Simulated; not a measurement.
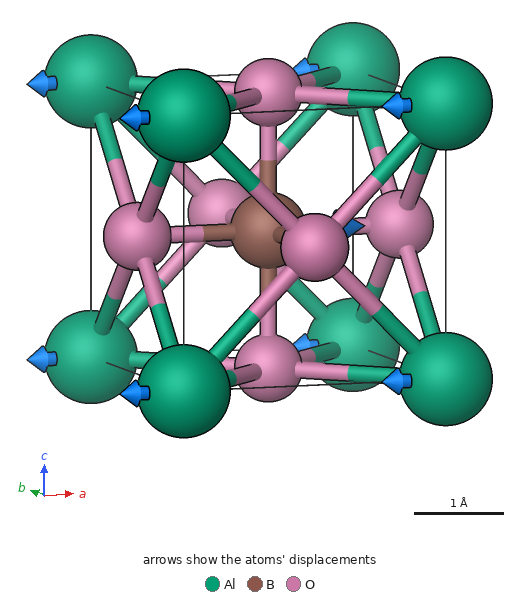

One vibrational mode of crystalline AlBO$_{3}$ (a generated structure) at a fixed volume at the zone centre. Displacements are drawn as blue arrows; their common scale and sign are arbitrary. A ball-and-stick model of the cell of the calculation, seen slightly off an axis.

These are results of an electronic-structure code, DFT PBEsol, scalar-relativistic, plane waves, PAW, not measurements.

The input:
```yaml
crystal:
  lattice:
    - [3.1457, 0.0, 0.0]
    - [0.0, 3.1457, 0.0]
    - [0.0, 0.0, 3.1457]
  atoms:
    - { symbol: Al, position: [0.0, 0.0, 0.0] }
    - { symbol: B, position: [0.5, 0.5, 0.5] }
    - { symbol: O, position: [0.5, 0.5, 0.0] }
    - { symbol: O, position: [0.5, 0.0, 0.5] }
    - { symbol: O, position: [0.0, 0.5, 0.5] }
basis:
  ecutwfc: 420
kpoints:
  mp_grid: { grid: [12, 12, 12] }
hamiltonian:
  xc: pbesol
scf:
  occupations: { method: fermi_dirac, width: 0.15 }
output:
  eigenvalues: true
phonons:
  method: dfpt
  eigenvectors: true
```

Run as
```bash
dft run input.yaml --threads 1 --pin off --max-ram 2560MiB --backend cpu --events-out ev --progress --plain --runs-dir out
```

The frequencies depend somewhat on the k-mesh and the smearing.

Give the symmetry, activity and frequency of this mode.

This is the T₁u mode (triply degenerate; one member of the set is drawn) at 230 cm⁻¹, optical level 3 of 4, counted from below (2 lower levels are imaginary, so the structure is unstable), infrared-active by symmetry. All motion is along a; it stretches short B–O bonds (1.57 Å); the kinetic energy is shared as B 68 %, Al 31 %, O 1 %. In this calculation the crystal has no gap, so free carriers would screen its infrared response.

The PBEsol phonon run behind this took 2.1 min of wall time on one thread of Intel Xeon at 2.5 GHz (Skylake/Cascade Lake), with a peak memory of 0.9 GiB. The host was shared, and the program was a development build.
